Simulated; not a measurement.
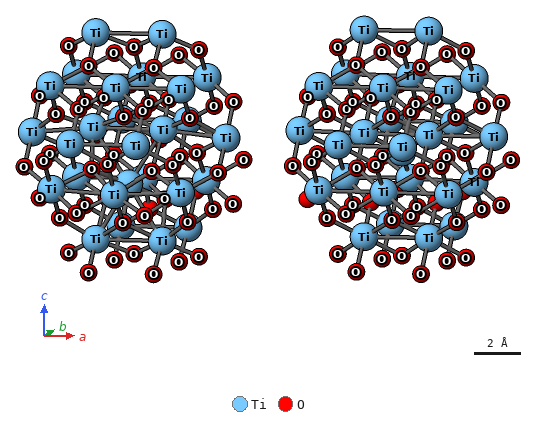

Two geometries of a defect cell of composition Ti$_{25}$O$_{47}$ (cell charge +2), drawn at one scale. One is the start of a relaxation, the other its converged end. A ball-and-stick model of the atoms within 5.8 Å of the atom that moves most (axes of the cell of the calculation, reduced to other axes (origin shifted)), seen slightly off an axis. Lengths and directions refer to the drawn axes.

These are results of an electronic-structure code, DFT, PBEsol, PAW, plane waves, not measurements. Settings: plane-wave cutoff 420 eV; k-point mesh 1 × 1 × 1; mesh shifted by (0.25, 0.25, 0.25); collinear spin; atoms relaxed in a fixed cell; force threshold 0.03 eV/Å; at most 80 steps.

### Which geometry has the lower energy?

The left one is the relaxed one. A Ti atom moves most: 1.57 Å along [0 −2 −3]. By element the largest moves are Ti 1.57 Å, O 0.32 Å. The cell doesn't change. Near-neighbour distances that change, for instance: O–Ti 3.336 → 1.907 Å, Ti–Ti 4.088 → 2.929 Å, Ti–Ti 4.038 → 2.918 Å, Ti–Ti 1.936 → 2.941 Å. New near contacts form, among them: O–Ti (2.74 → 2.00 Å), O–Ti (2.75 → 2.02 Å), O–Ti (2.76 → 2.02 Å), O–Ti (2.83 → 2.00 Å). Bond angles that change, for instance: Ti–Ti–Ti 130.7° → 94.0°, Ti–Ti–Ti 98.5° → 65.6°, Ti–O–Ti 98.8° → 115.8°. The energy falls by 13.624 eV per cell of the calculation in 14 geometry steps. Largest force component: 7.6 eV/Å at the start, 0.0098 eV/Å at the end. The run took 42 s on 1 × NVIDIA GB300 Max-Q with 8 threads of Arm Neoverse-V2, peak memory 2 GiB.

Limits of the set-up: the cell is charged, on a uniform background, and energies carry no finite-size correction.
